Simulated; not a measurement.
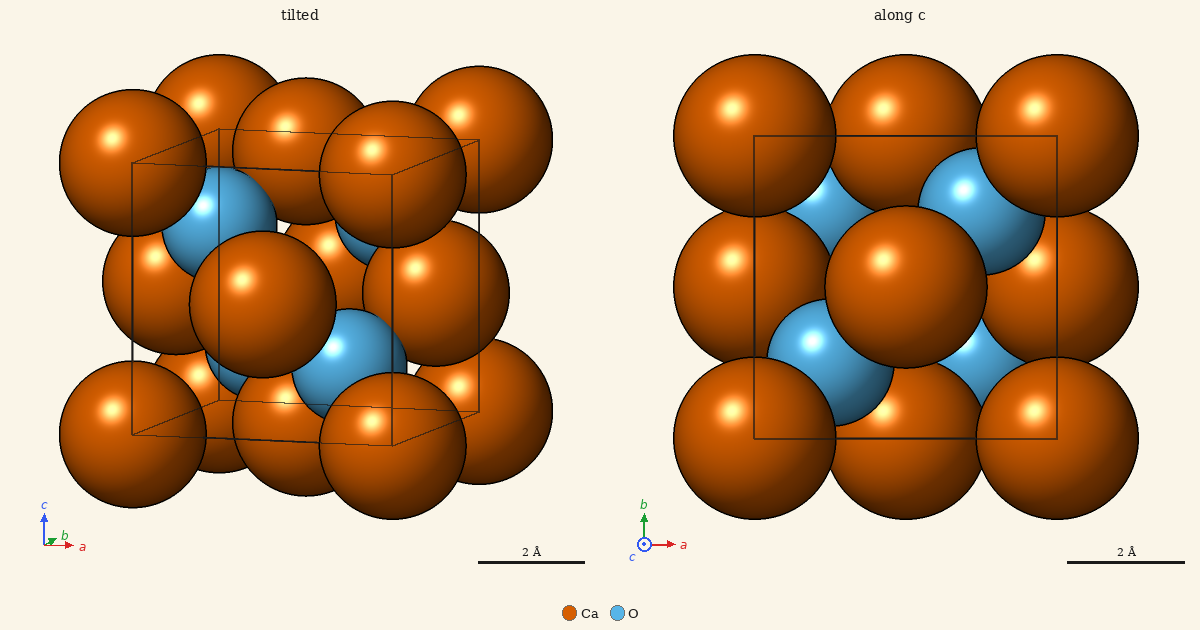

Shown here is a space-filling view of the crystal, taken slightly off an axis and along the c axis. One conventional unit cell is framed, with atoms on its boundary repeated.

CaO, zinc blende (sphalerite type), space group F-43m (No. 216), a = 5.213 Å, b = 5.213 Å, c = 5.213 Å, α = 90.00°, β = 90.00°, γ = 90.00°. The initial geometry was a structure type filled with these elements by a generator (whether the compound takes this form wasn't checked). Earlier steps of the study, as a rule a relaxation of our own, may have changed the cell and positions, so they can lie some per cent off the listed ones. It went into a calculation with the program.

This one geometry was computed with an electronic-structure code (DFT, plane waves, PAW) at six levels of theory: PBE, r2SCAN, PBE0, r2SCANh, LDA and dielectric-dependent PBE0 (fraction 1/eps_inf of PBE). It was relaxed beforehand with r2SCAN.

> Which level gives the highest pressure at this volume, and what does that say about its equilibrium volume?

Highest: PBE (1.4 GPa), which points to the largest equilibrium volume. Lowest, with the smallest volume: LDA (-4.5 GPa). Levels within 0.5 GPa of each other can't be told apart.

> How does the band gap change with the level of theory?

LDA: a gap of 3.14 eV, indirect; PBE: a gap of 3.33 eV, indirect; r2SCAN: a gap of 3.76 eV, indirect; r2SCANh: a gap of 4.52 eV, indirect; PBE0: a gap of 5.44 eV, indirect; dielectric-dependent PBE0 (fraction 1/eps_inf of PBE): a gap of 5.92 eV, indirect.

> Collect the results in a table.

| level | cutoff (eV) | k-mesh of the run's cell | gap (eV) | pressure (GPa) |
| --- | --- | --- | --- | --- |
| PBE | 420 | 8×8×8 | 3.33 | 1.4 |
| r2SCAN | 500 | 8×8×8 | 3.76 | 0.0 |
| PBE0 | 420 | 6×6×6 | 5.44 | 0.0 |
| r2SCANh | 500 | 6×6×6 | 4.52 | -0.3 |
| LDA | 420 | 8×8×8 | 3.14 | -4.5 |
| dielectric-dependent PBE0 (fraction 1/eps_inf of PBE) | 420 | 6×6×6 | 5.92 | -0.3 |

Gaps are taken on the k-mesh or band path of each run.

Run times: 6 timed runs behind this (inputs of 2 atoms) needed 1.1 to 39 s of wall time each (median 13 s), on 2 threads of Arm Neoverse V1. For example: LDA single point, 1.1 s; PBE band structure, 1.6 s; r2SCAN single point, 2.4 s; PBE0 single point, 24 s; r2SCANh single point, 39 s. Launch command: `dft run input.yaml --threads 2 --pin off --max-ram 2211MiB --backend cpu --events-out ev --progress --plain --runs-dir out`. This isn't a like-for-like benchmark. The hosts were shared with other jobs. The program was a development build.
